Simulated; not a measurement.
Input of the run:

```
crystal:
  lattice:
    - [0.0, 2.8815495344, 2.8308768389]
    - [2.8815495344, 0.0, 2.8308768389]
    - [2.8815495344, 2.8815495344, 0.0]
  atoms:
    - { symbol: Mg, position: [0.0, 0.0, 0.0] }
    - { symbol: S, position: [0.25, 0.25, 0.25] }
kpoints:
  mp_grid: { grid: [6, 6, 6] }
  band_path:
    path:
      - [0.0, 0.0, 0.0]
      - [-0.5, -0.5, 0.0]
      - [-0.375, -0.375, 0.25]
      - [-0.375, 0.0, 0.375]
      - [0.0, 0.0, 0.5]
      - [-0.5, -0.25, 0.25]
    npoints: 1
hamiltonian:
  xc: hse06
scf:
  occupations: { method: fixed }
  n_extra_bands: 4
output:
  forces: true
  stress: true
  eigenvalues: true
```

Predict the main features of the density of states.

There is a gap; over the k points computed it is 4.31 eV (direct among those points). The upper group of valence states starts about 3.3 eV under the valence-band top, with a gap beneath it; it holds about 6 electrons a cell. Within the window shown, the tallest peak of the filled states lies 0.8 eV under the valence-band top, at about 3.2 states per eV and cell.

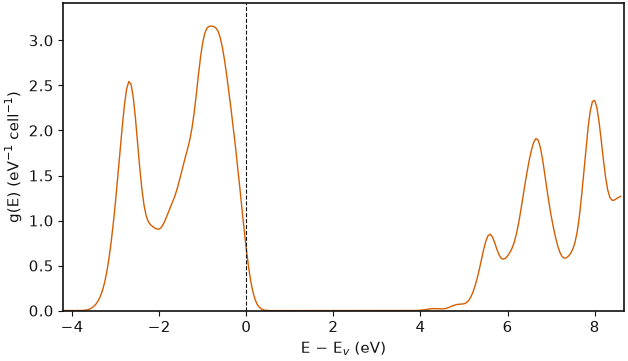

Density of states. Energies are counted from the top of the valence band. The curve is built from the levels of the k mesh with Gaussians 0.4 eV wide, which also blur the band edges.

Time and hardware: the HSE06 single point behind this (2 atoms in its input) needed 17 s on 4 threads (processor not recorded). The program was a development build.
